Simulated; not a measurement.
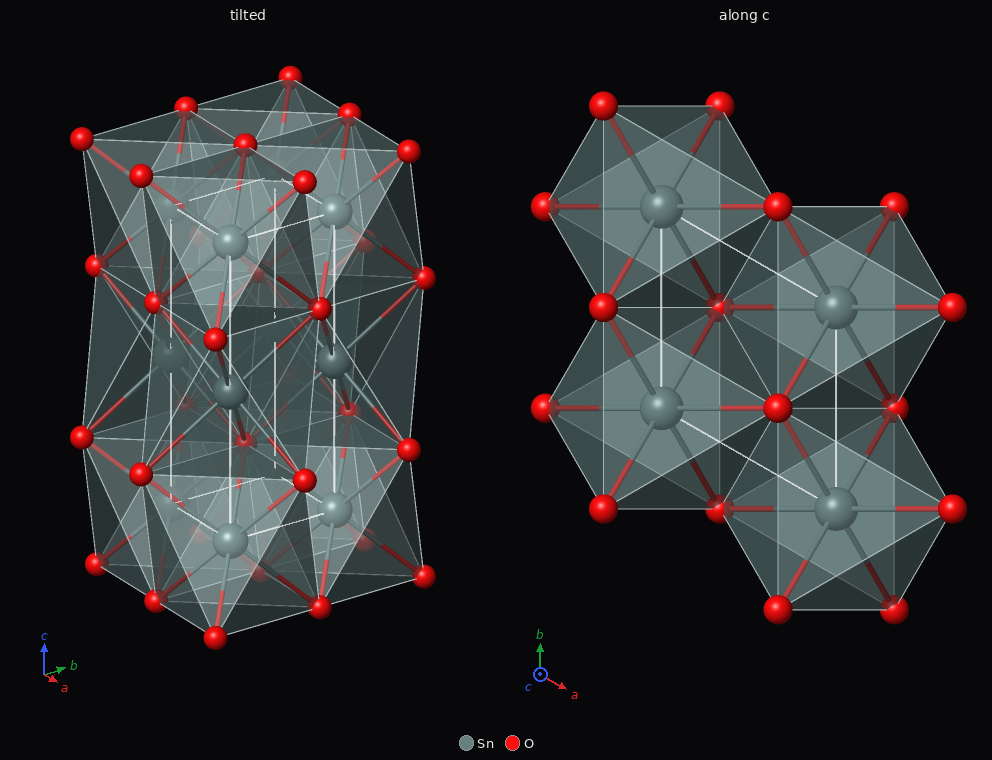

Structure drawing (polyhedral), viewed slightly off an axis and along the c axis. The conventional unit cell is outlined; an atom on or near a face, edge or corner is repeated at each equivalent position. Some atoms of the next cells are drawn as well. Cell: a = 3.47 Å, b = 3.47 Å, c = 6.44 Å, α = 90.00°, β = 90.00°, γ = 120.00°.

Its origin is a structure type filled with these elements by a generator (whether the compound takes this form wasn't checked). Earlier steps of the study may have refined or changed the cell and positions. It was run through an electronic-structure code as a DFT input.

Question: Describe the arrangement of the atoms.

Answer: The stoichiometry is SnO. The structure has P6_3/mmc (No. 194) symmetry and a primitive hexagonal lattice. The structure is of the kind named nickel arsenide (NiAs) type. The cell has 4 atoms, namely 2 Sn, 2 O. The polyhedra are SnO6 octahedra; they share corners, edges and faces. Each Sn is bonded to six O in a distorted octahedral arrangement at about 2.6 Å. Around each O lie six Sn in a trigonal prismatic arrangement at about 2.6 Å.

Calculation details: DFT PBE, scalar-relativistic, plane waves, PAW; an energy cutoff of 420 eV, an 18×18×8 k-point mesh, Gaussian smearing of 0.1 eV, no spin polarisation.

Question: How large a gap does the method give, if there is one?

Answer: No gap: in this calculation bands cross the Fermi level.

Question: Give the Bader charge of each element.

Answer: Sn +1.22 e; O -1.22 e.

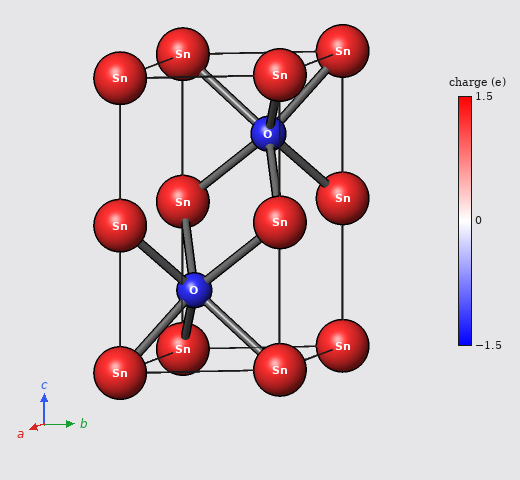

The atoms coloured by those charges. The run's cell of 4 atoms is drawn.

Question: Has the structure come to rest?

Answer: Yes. All forces vanish to within 0.01 eV/Å. The pressure is 0.0 GPa, close to zero.

The PBE single point behind this (4 atoms in its input) needed 1.8 min of wall time on one thread of Arm Neoverse N1, with a peak memory of 0.62 GiB. The command was `dft run input.yaml --threads 1 --pin off --max-ram 2048MiB --backend cpu --events-out ev --progress --plain --runs-dir out`. The host was shared with other jobs. The program was a development build.
